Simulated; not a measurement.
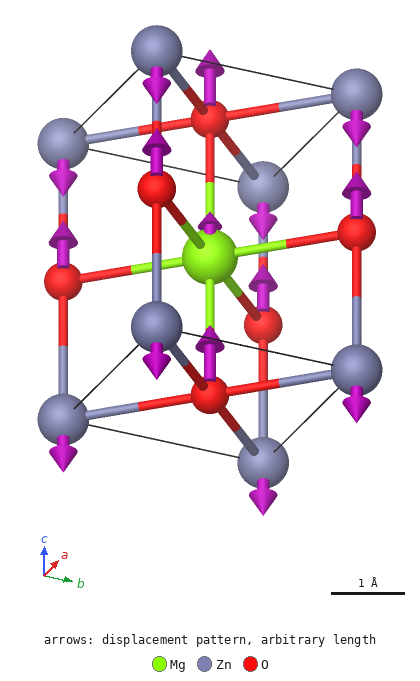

One vibrational mode of a crystal of MgZnO2 (a generated structure) at the zone centre. The purple arrows give the relative displacements of the atoms. The picture is a ball-and-stick view of the cell of the calculation, seen from a free direction.

All numbers below come from DFT PBE, scalar-relativistic, plane waves, PAW. Set-up: plane-wave cutoff 420 eV; k-point mesh 10 × 10 × 6; occupations fixed; no spin polarisation.

Frequencies are those without the non-analytic (LO–TO) term.

Question: Describe the mode and give its frequency.

Answer: This is the A₂u mode at 232 cm⁻¹, optical level 2 of 6, counted from below, infrared-active by symmetry. The O (1c) and O (1b) and Mg sublattices move against the Zn sublattice, along c; it stretches the shortest O–Zn bonds (2.14 Å); the kinetic energy is shared as O 47 %, Zn 44 %, Mg 9 %. Its infrared intensity is 8.6 (D/Å)²/amu.

Run time: the PBE phonon run behind this took 7.6 min (wall time) on one thread of Intel Xeon Platinum 8488C (Sapphire Rapids), with a peak memory of 1 GiB. The host was shared, and the program was a development build.
